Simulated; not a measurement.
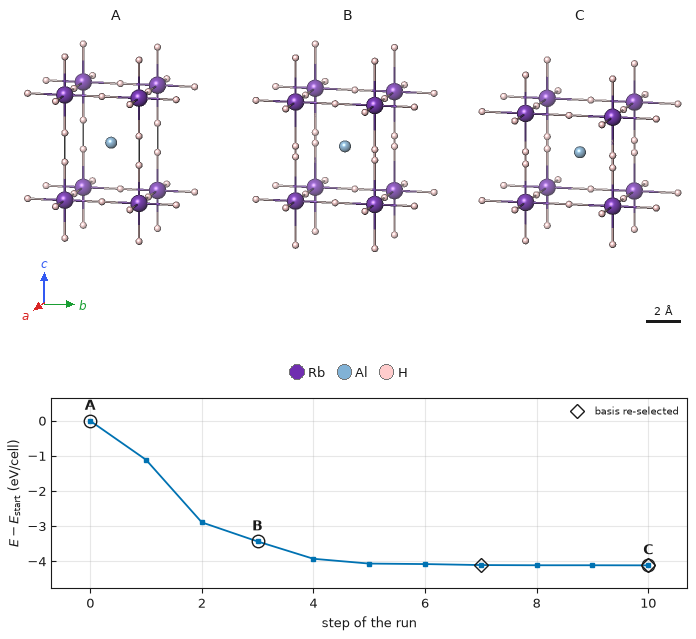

Frames of a relaxation of crystalline RbAlH4 (a generated structure, set up in P4/mmm) (coarse preliminary run), marked on the history of the run. A ball-and-stick model of the cell of the calculation, seen slightly off an axis.

Theory: DFT PBE, scalar-relativistic, plane waves, PAW. (plane-wave cutoff 420 eV; k-point mesh 4 × 4 × 4; occupations gaussian; smearing width 0.1 eV; no spin polarisation; cell and atoms relaxed; force threshold 0.04 eV/Å; at most 70 steps)

> What happens along the run?

After 8 accepted moves (10 points after the start) the energy has fallen by 4.112 eV per cell of the calculation. Largest force component: 1.9 eV/Å at the start, 0.0091 eV/Å at the end. Pressure: 0.39 GPa at the start and 0.02 GPa at the end. The SCF was repeated twice at an unchanged geometry on a basis and grid sized afresh for the cell, which shifted the energy by 28.1 meV per cell of the calculation at most. The largest moves relative to the cell, 0.37 Å, are those of H atoms. Rb and Al stay in place. The volume changes by +16.2 %, with a = b 4.505 → 5.282 Å (+17.3 %), c 6.292 → 5.318 Å (−15.5 %). Near-neighbour distances that change, for instance: H–H 1.742 → 0.732 Å, H–Rb 4.017 → 3.025 Å, H–Rb 2.253 → 2.641 Å, H–Rb 2.275 → 2.293 Å. New near contacts form: H–Rb (4.02 → 3.02 Å). The space group stays P4/mmm (No. 123). Energy changes below include the shifts from bases selected anew. From step 0 to 3: H atoms move most (0.50 Å), volume +7.0 %, energy −3.432 eV per cell of the calculation. From step 3 to 10: H atoms move most (0.08 Å), volume +8.6 %, energy −0.680 eV per cell of the calculation.

Timing: the PBE cell relaxation behind this (6 atoms in its input) took 28 s on one thread of Arm Neoverse V1, with a peak memory of 0.36 GiB. Command: `dft run input.yaml --threads 1 --pin off --max-ram 2048MiB --backend cpu --events-out ev --progress --plain --runs-dir out`. The host was shared with other jobs. The program was a development build.
